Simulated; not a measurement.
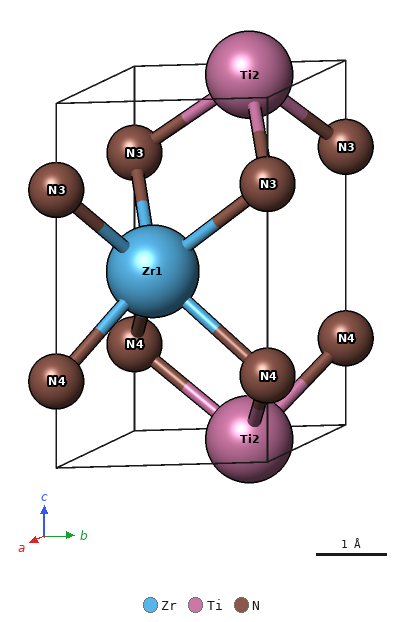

Figure 1. The starting structure (ball-and-stick view of the cell of the calculation, seen slightly off an axis; atoms are numbered from 1 in the order of the input).

## Geometry relaxation of ZrTiN2 (part 1 of 3)

The run: geometry relaxation of ZrTiN2 (P-6m2, 4 atoms in the cell). Method and program: DFT, PBE, plane waves, PAW, no spin polarisation.

The structure was made by a generator, so it may or may not be a known phase. Some settings of this run were made unusual or wrong on purpose. Figures and captions count atoms from 1; the log counts them from 0 in places.

## The input
```yaml
crystal:
  lattice:
    - [3.0693260297, 0.0, 0.0]
    - [-1.5346630148, 2.6581143142, 0.0]
    - [0.0, 0.0, 5.3322264444]
  atoms:
    - { symbol: Zr, position: [0.6666666667, 0.3333333333, 0.5] }
    - { symbol: Ti, position: [0.3333333333, 0.6666666667, 0.0] }
    - { symbol: "N", position: [0.0, 0.0, 0.7626494571] }
    - { symbol: "N", position: [0.0, 0.0, 0.2373505429] }
basis:
  ecutwfc: 420
kpoints:
  mp_grid: { grid: [18, 18, 10] }
hamiltonian:
  xc: pbe
scf:
  occupations: { method: gaussian, width: 0.1 }
  mixing: { algorithm: anderson, beta: 0.001, ndim: 1 }
  max_iter: 50
output:
  forces: true
  eigenvalues: true
  stress: true
relax:
  adjacent_minimum: "off"
  f_tol: 0.01
  max_steps: 80
  cell: { stress_tol: 0.05 }
```

Hardware: 1 thread of Intel Xeon @ 2.50GHz (Skylake/Cascade Lake), 64 GiB of memory available, shared host.

Run as:
```bash
dft run input.yaml --threads 1 --pin off --max-ram 2560MiB --backend cpu --events-out ev --progress --plain --runs-dir out
```

## The program's output
```
The last accepted step is kept in [file] (removed where the run ends without a failure and the disk answers)
Engine: dft, x86_64-unknown-linux-gnu
Pseudopotentials: kind: paw
Pseudopotential: Zr, paw, valence charge 12, recommended cutoff 420 eV (normal), Zr.paw
Pseudopotential: Ti, paw, valence charge 12, recommended cutoff 420 eV (normal), Ti.paw
Pseudopotential: N, paw, valence charge 5, recommended cutoff 420 eV (normal), N.paw
Functional definition: PBE
  parameter kappa = 0.804
  parameter beta = 0.06672455060314922
  exchange = pbe_x(kappa = kappa, mu = beta*pi^2/3)
  correlation = pbe_c(beta = beta)
Crystal: 4 atoms, lattice volume = 43.504 Å³
Basis set: ecut = 420 eV, 845 PW (Γ), exchange–correlation on 48×48×72 points (8 copies of the dense FFT grid, shifted against one another)
Bands: 21, of which v1, the nominal top of the filled ones, is band 17 counted from 1 (16 counted from 0)
Symmetry: 12 space group operations
Space group: P-6m2 (ITA 187), of the structure as read, at distance tolerance 3.5e-5 Å
k-points: 222 of 3240 (time reversal used)
Non-local potential: Zr, projectors of the file, l = 0: 3, l = 1: 2, l = 2: 2, l = 3: 2
Non-local potential: Ti, projectors of the file, l = 0: 3, l = 1: 2, l = 2: 3, l = 3: 1
Non-local potential: N, projectors of the file, l = 0: 2, l = 1: 2, l = 2: 1
PAW form: soft (Blöchl's): semilocal exchange-correlation on the pseudo side does not see the compensation charge
PAW one-centre angular grid: Zr, 590 points (default); XC on 64 Gauss nodes
PAW one-centre angular grid: Ti, 590 points (default); XC on 64 Gauss nodes
PAW one-centre angular grid: N, 110 points (default); XC on 64 Gauss nodes
Initial density: superposition of atomic densities (neutral atoms: chi_scale 0, normalization atom), corrected by the library's trained network
Initial wavefunctions: pseudopotential atomic-orbital guess
Functional: x = pbe(κ = 0.804, μ = 0.2195149727645171), c = pbe(β = 0.06672455060314922)
SCF iter   1: F=—  HF=-7457.885546 eV  |F-HF|=—  |Δ(HF+E_count)|=         —  Δρ=4.54e-3  dr2=4.03e-3  ethr=1.77e-3  ⟨swp⟩=4.4  Hψ=19896  notcnv=0
preconditioner: auto → Kerker (q_TF=auto, 2.618 Å⁻¹)  [metal: Δε(μ)=0.033 eV  Ē_g=8.316 eV  σ=0.100 eV  W_gap=0.18  n_scr=10 (ndim 1)  ℏωp=23.9 eV  f_vac=0.000  D(μ)=1.04/eV (n_scr^D=2)]
SCF iter   2: F=—  HF=-7457.884976 eV  |F-HF|=—  |Δ(HF+E_count)|=   5.70e-4  Δρ=4.53e-3  dr2=4.00e-3  ethr=1.19e-5  ⟨swp⟩=1.2  Hψ=6528  notcnv=0
SCF iter   3: F=—  HF=-7457.884975 eV  |F-HF|=—  |Δ(HF+E_count)|=   1.19e-6  Δρ=4.53e-3  dr2=3.99e-3  ethr=1.18e-5  ⟨swp⟩=1.0  Hψ=4653  notcnv=0
SCF iter   4: F=—  HF=-7457.884975 eV  |F-HF|=—  |Δ(HF+E_count)|=   2.11e-7  Δρ=4.52e-3  dr2=3.98e-3  ethr=1.17e-5  ⟨swp⟩=1.0  Hψ=4653  notcnv=0
SCF iter   5: F=—  HF=-7457.884975 eV  |F-HF|=—  |Δ(HF+E_count)|=   4.60e-7  Δρ=4.52e-3  dr2=3.97e-3  ethr=1.17e-5  ⟨swp⟩=1.0  Hψ=4653  notcnv=0
SCF iter   6: F=—  HF=-7457.884975 eV  |F-HF|=—  |Δ(HF+E_count)|=   4.41e-7  Δρ=4.51e-3  dr2=3.96e-3  ethr=1.17e-5  ⟨swp⟩=1.0  Hψ=4653  notcnv=0
SCF iter   7: F=—  HF=-7457.884975 eV  |F-HF|=—  |Δ(HF+E_count)|=   5.81e-7  Δρ=4.51e-3  dr2=3.95e-3  ethr=1.16e-5  ⟨swp⟩=1.0  Hψ=4653  notcnv=0
SCF iter   8: F=—  HF=-7457.884976 eV  |F-HF|=—  |Δ(HF+E_count)|=   4.41e-7  Δρ=4.50e-3  dr2=3.94e-3  ethr=1.16e-5  ⟨swp⟩=1.0  Hψ=4653  notcnv=0
SCF iter   9: F=—  HF=-7457.884976 eV  |F-HF|=—  |Δ(HF+E_count)|=   6.29e-7  Δρ=4.50e-3  dr2=3.93e-3  ethr=1.16e-5  ⟨swp⟩=1.0  Hψ=4653  notcnv=0
SCF iter  10: F=—  HF=-7457.884977 eV  |F-HF|=—  |Δ(HF+E_count)|=   1.29e-7  Δρ=4.49e-3  dr2=3.92e-3  ethr=1.16e-5  ⟨swp⟩=1.0  Hψ=4653  notcnv=0
SCF iter  11: F=—  HF=-7457.884977 eV  |F-HF|=—  |Δ(HF+E_count)|=   2.94e-7  Δρ=4.49e-3  dr2=3.91e-3  ethr=1.15e-5  ⟨swp⟩=1.0  Hψ=4653  notcnv=0
SCF iter  12: F=—  HF=-7457.884977 eV  |F-HF|=—  |Δ(HF+E_count)|=   5.23e-7  Δρ=4.48e-3  dr2=3.90e-3  ethr=1.15e-5  ⟨swp⟩=1.0  Hψ=4653  notcnv=0
SCF iter  13: F=—  HF=-7457.884977 eV  |F-HF|=—  |Δ(HF+E_count)|=   6.41e-8  Δρ=4.48e-3  dr2=3.88e-3  ethr=1.15e-5  ⟨swp⟩=1.0  Hψ=4653  notcnv=0
SCF iter  14: F=—  HF=-7457.884977 eV  |F-HF|=—  |Δ(HF+E_count)|=   2.69e-7  Δρ=4.47e-3  dr2=3.87e-3  ethr=1.14e-5  ⟨swp⟩=1.0  Hψ=4653  notcnv=0
SCF iter  15: F=—  HF=-7457.884977 eV  |F-HF|=—  |Δ(HF+E_count)|=   4.56e-7  Δρ=4.47e-3  dr2=3.86e-3  ethr=1.14e-5  ⟨swp⟩=1.0  Hψ=4653  notcnv=0
SCF iter  16: F=—  HF=-7457.884977 eV  |F-HF|=—  |Δ(HF+E_count)|=   3.75e-7  Δρ=4.46e-3  dr2=3.85e-3  ethr=1.14e-5  ⟨swp⟩=1.0  Hψ=4653  notcnv=0
SCF iter  17: F=—  HF=-7457.884977 eV  |F-HF|=—  |Δ(HF+E_count)|=   8.96e-8  Δρ=4.46e-3  dr2=3.84e-3  ethr=1.13e-5  ⟨swp⟩=1.0  Hψ=4653  notcnv=0
SCF iter  18: F=—  HF=-7457.884977 eV  |F-HF|=—  |Δ(HF+E_count)|=   1.88e-7  Δρ=4.45e-3  dr2=3.83e-3  ethr=1.13e-5  ⟨swp⟩=1.0  Hψ=4653  notcnv=0
SCF iter  19: F=—  HF=-7457.884977 eV  |F-HF|=—  |Δ(HF+E_count)|=   3.53e-7  Δρ=4.45e-3  dr2=3.82e-3  ethr=1.13e-5  ⟨swp⟩=1.0  Hψ=4653  notcnv=0
SCF iter  20: F=—  HF=-7457.884977 eV  |F-HF|=—  |Δ(HF+E_count)|=   1.39e-7  Δρ=4.44e-3  dr2=3.81e-3  ethr=1.12e-5  ⟨swp⟩=1.0  Hψ=4653  notcnv=0
SCF iter  21: F=—  HF=-7457.884977 eV  |F-HF|=—  |Δ(HF+E_count)|=   2.00e-7  Δρ=4.44e-3  dr2=3.80e-3  ethr=1.12e-5  ⟨swp⟩=1.0  Hψ=4653  notcnv=0
SCF iter  22: F=—  HF=-7457.884977 eV  |F-HF|=—  |Δ(HF+E_count)|=   2.63e-8  Δρ=4.43e-3  dr2=3.79e-3  ethr=1.12e-5  ⟨swp⟩=1.0  Hψ=4653  notcnv=0
SCF iter  23: F=—  HF=-7457.884977 eV  |F-HF|=—  |Δ(HF+E_count)|=   3.01e-8  Δρ=4.43e-3  dr2=3.78e-3  ethr=1.11e-5  ⟨swp⟩=1.0  Hψ=4653  notcnv=0
SCF iter  24: F=—  HF=-7457.884977 eV  |F-HF|=—  |Δ(HF+E_count)|=   3.98e-7  Δρ=4.42e-3  dr2=3.77e-3  ethr=1.11e-5  ⟨swp⟩=1.0  Hψ=4653  notcnv=0
SCF iter  25: F=—  HF=-7457.884978 eV  |F-HF|=—  |Δ(HF+E_count)|=   8.55e-7  Δρ=4.42e-3  dr2=3.76e-3  ethr=1.11e-5  ⟨swp⟩=1.0  Hψ=4653  notcnv=0
SCF iter  26: F=—  HF=-7457.884978 eV  |F-HF|=—  |Δ(HF+E_count)|=   3.68e-8  Δρ=4.41e-3  dr2=3.75e-3  ethr=1.11e-5  ⟨swp⟩=1.0  Hψ=4653  notcnv=0
SCF iter  27: F=—  HF=-7457.884979 eV  |F-HF|=—  |Δ(HF+E_count)|=   4.37e-7  Δρ=4.41e-3  dr2=3.74e-3  ethr=1.10e-5  ⟨swp⟩=1.0  Hψ=4653  notcnv=0
SCF iter  28: F=—  HF=-7457.884978 eV  |F-HF|=—  |Δ(HF+E_count)|=   3.99e-7  Δρ=4.40e-3  dr2=3.73e-3  ethr=1.10e-5  ⟨swp⟩=1.0  Hψ=4653  notcnv=0
SCF iter  29: F=—  HF=-7457.884978 eV  |F-HF|=—  |Δ(HF+E_count)|=   1.11e-9  Δρ=4.40e-3  dr2=3.72e-3  ethr=1.10e-5  ⟨swp⟩=1.0  Hψ=4653  notcnv=0
SCF iter  30: F=—  HF=-7457.884979 eV  |F-HF|=—  |Δ(HF+E_count)|=   3.19e-7  Δρ=4.39e-3  dr2=3.71e-3  ethr=1.09e-5  ⟨swp⟩=1.0  Hψ=4653  notcnv=0
SCF iter  31: F=—  HF=-7457.885060 eV  |F-HF|=—  |Δ(HF+E_count)|=   8.16e-5  Δρ=4.39e-3  dr2=3.70e-3  ethr=2.94e-6  ⟨swp⟩=1.1  Hψ=10307  notcnv=0
Mixer restart at iter 31: flushing history
iteration 31: the SCF's residuals had fallen too slowly under its mixing. It goes on by minimising its free energy, and can end on another state than longer mixing would; under `scf.algorithm: density_mixing` no SCF does so, but by `scf.convergence.dm_fallback`
SCF iter  32: F=—  HF=-7457.886440 eV  |F-HF|=—  |Δ(HF+E_count)|=   1.38e-3  Δρ=2.01e-3  dr2=1.82e-3  ethr=2.94e-6  ⟨swp⟩=3.2  Hψ=33053  notcnv=0
SCF iter  33: F=—  HF=-7457.885829 eV  |F-HF|=—  |Δ(HF+E_count)|=   6.11e-4  Δρ=6.09e-4  dr2=2.40e-4  ethr=2.94e-6  ⟨swp⟩=3.0  Hψ=23139  notcnv=0
SCF iter  34: F=—  HF=-7457.885785 eV  |F-HF|=—  |Δ(HF+E_count)|=   4.44e-5  Δρ=7.00e-5  dr2=2.32e-6  ethr=7.06e-7  ⟨swp⟩=2.1  Hψ=16263  notcnv=0
SCF iter  35: F=-7457.885784 eV  HF=-7457.885784 eV  |F-HF|=1.84e-8  |Δ(HF+E_count)|=   4.45e-7  Δρ=7.15e-6  dr2=2.16e-8  ethr=2.94e-10  ⟨swp⟩=3.1  Hψ=17309  notcnv=0
SCF iter  36: F=-7457.885784 eV  HF=-7457.885784 eV  |F-HF|=1.84e-8  |Δ(HF+E_count)|=  9.09e-13  Δρ=7.16e-6  dr2=2.16e-8  ethr=6.35e-11  ⟨swp⟩=2.2  Hψ=17489  notcnv=0
SCF 1 converged in 36 iterations: F = -7457.885784 eV  dr2 = 2.16e-8
  greatest PAW one-centre occupation: 0.999 electrons in one spin orbital (limit 2), on the Ti atom at site 1 (counted from 0), in its partial waves of l = 0
relax step   1: F+E_penalty+E_count = -7457.88578432 eV  Δ(F+E_penalty+E_count) = +0.000e0 eV  max|allowed force component| = 6.276e-3 eV/Å  Δτ_max = 0.0000 Å  P = -0.070 GPa  Ω = 43.504 Å³  (36 SCF iters, dr2 threshold 1.00e-7 eV, accepted)
Crystal: 4 atoms, lattice volume = 43.538 Å³
Initial density: handed on by an earlier stage of this run
Initial wavefunctions: those handed on with the density
iter 1 solved again at ethr=1.28e-5 eV; its pass at ethr=3.10e-3 eV (dr2=4.36e-3 eV) is discarded
```

The run behind this (4 atoms in its input) took 6.6 min on one thread of Intel Xeon Platinum 8259CL (Skylake/Cascade Lake). The machine was shared, so the time is rough. The program was a development build.
